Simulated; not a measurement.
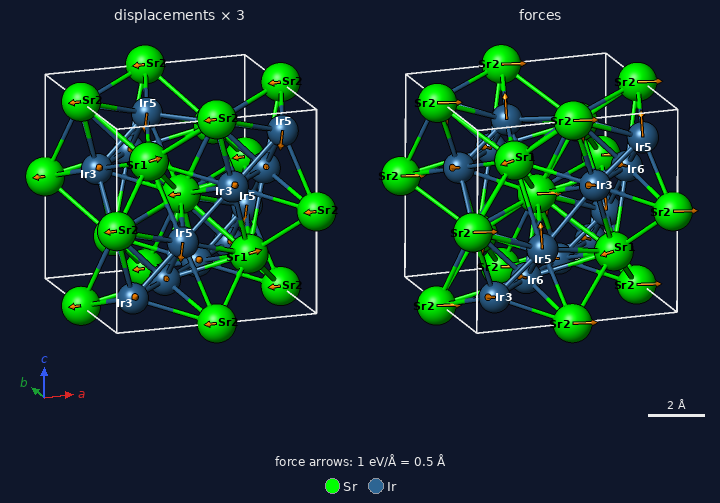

Left: solid SrIr2 (built on the MgCu2 type), with orange arrows for the displacements applied to it (without the part that the change of the cell carries along). Right: the displaced structure with the computed forces. Besides, the cell is strained by +1.5 % along [1 3 1], +0.4 % roughly along [3 −1 1], −1.0 % roughly along [1 0 −3] (volume +0.8 %). Style: ball-and-stick. Shown: the conventional cell (4 times the calculation's cell), slightly off an axis. Lengths and directions refer to the drawn axes.

Computed with DFT r2SCAN, scalar-relativistic, plane waves, PAW. Settings: plane-wave cutoff 500 eV; k-point mesh 6 × 6 × 6; occupations gaussian; smearing width 0.05 eV; no spin polarisation.

**Where do the forces point?**

Atoms are displaced by up to 0.27 Å (root mean square over those that move 0.18 Å) relative to the cell. No relaxation follows. Among the bonded contacts that change: Ir–Sr 3.190 → 2.901 to 3.459 Å, Ir–Ir 2.720 → 2.488 to 3.002 Å, Sr–Sr 3.331 → 3.060 to 3.543 Å. The space group (tolerance 0.01 Å) goes from Fd-3m (No. 227) to P1 (No. 1). Energy change: +115 meV per atom. The pressure goes from 0.1 to 4.6 GPa. The principal stresses (compression positive) are 8.1 GPa along [1 0 −3], 4.8 GPa along [3 2 1], 0.9 GPa roughly along [2 −3 1]. The largest force is 2.1 eV/Å, on an Ir atom. The forces mostly point back along the displacements (cosine −0.94). Both are metals.

Run times: of two timed runs behind this (r2SCAN single point; inputs of 6 atoms), the shorter needed 2.4 s of wall time and the longer 19 s, on 4 threads of Intel Xeon Platinum 8488C (Sapphire Rapids). Launch command: `dft run input.yaml --threads 4 --pin off --max-ram 7168MiB --backend cpu --events-out ev --progress --plain --runs-dir out`. The hosts were shared with other jobs. The program was a development build.
